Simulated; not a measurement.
System: ZrS₂, space group Fmmm (No. 69), 6 atoms in the cell.

```xyz
6
Lattice="0.0000 4.1938 4.1893 3.1019 0.0000 4.1893 3.1019 4.1938 0.0000" Properties=species:S:1:pos:R:3 pbc="T T T"
Zr    1.5509    2.0969    2.0946
Zr    4.6528    6.2907    6.2839
S     3.1019    4.1938    2.7920
S     3.1019    6.9875    4.1893
S     3.1019    4.1938    5.5865
S     3.1019    1.4001    4.1893
```

Method: DFT PBE, scalar-relativistic, plane waves, PAW, no spin polarisation, 10×10×10 k mesh, 420 eV cutoff.

What does the calculation give for the electronic structure? The path is Γ–Y–C0|A0–Z–B0|D0–T–G0|H0–Y.

A metal: 3 bands cross the Fermi level along this path. The last band that the electron count would fill rises to 0.62 eV above the Fermi level at Γ, leaving holes there, and the next band dips to 0.56 eV below it between Z and B0, holding electrons: an overlap of 1.19 eV. Bands cross the Fermi level on Γ–Y, Y–C0, A0–Z, Z–B0 and H0–Y, and not on D0–T and T–G0. At Z the nearest levels lie 0.11 eV below and 1.71 eV above the Fermi level.

The structure is an invented one, so it need not be a known or stable phase.

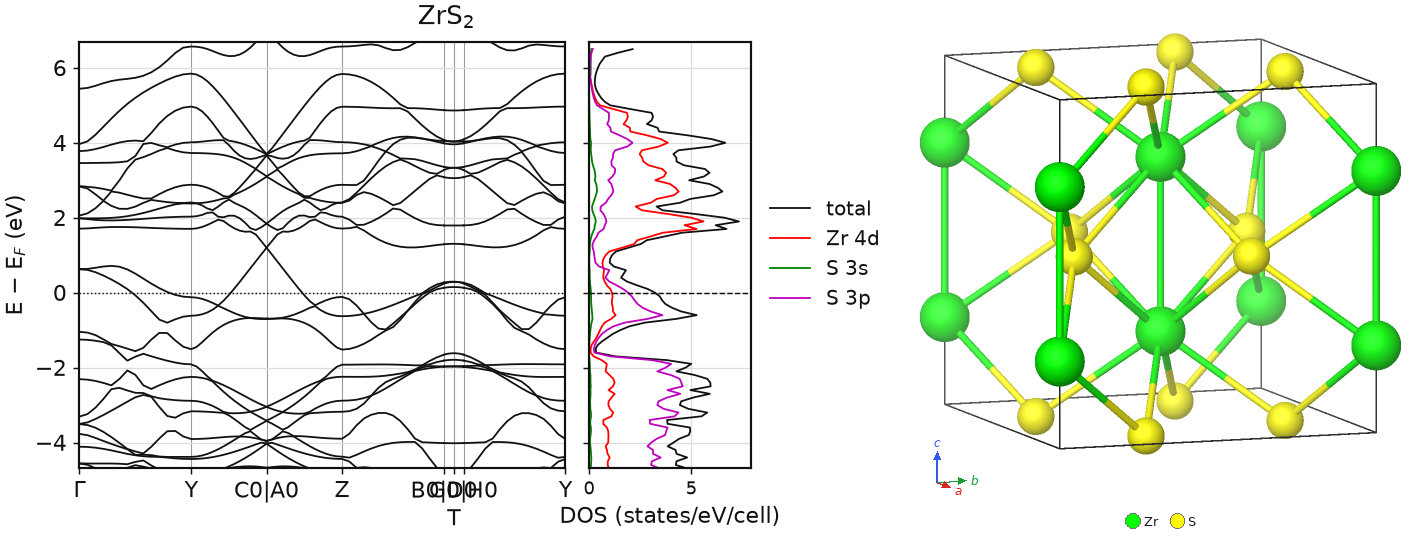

Band structure and density of states, beside the structure. Energies are counted from the Fermi level. The partial curves are projected on Löwdin-orthogonalised atomic shells.

Cost: the PBE single point behind this (6 atoms in its input) needed 1.9 min (wall time) on one thread of Intel Xeon Platinum 8375C (Ice Lake), with a peak memory of 1 GiB. Command: `dft run input.yaml --threads 1 --pin off --max-ram 2560MiB --backend cpu --events-out ev --progress --plain --runs-dir out`. The host was shared, and the program was a development build.
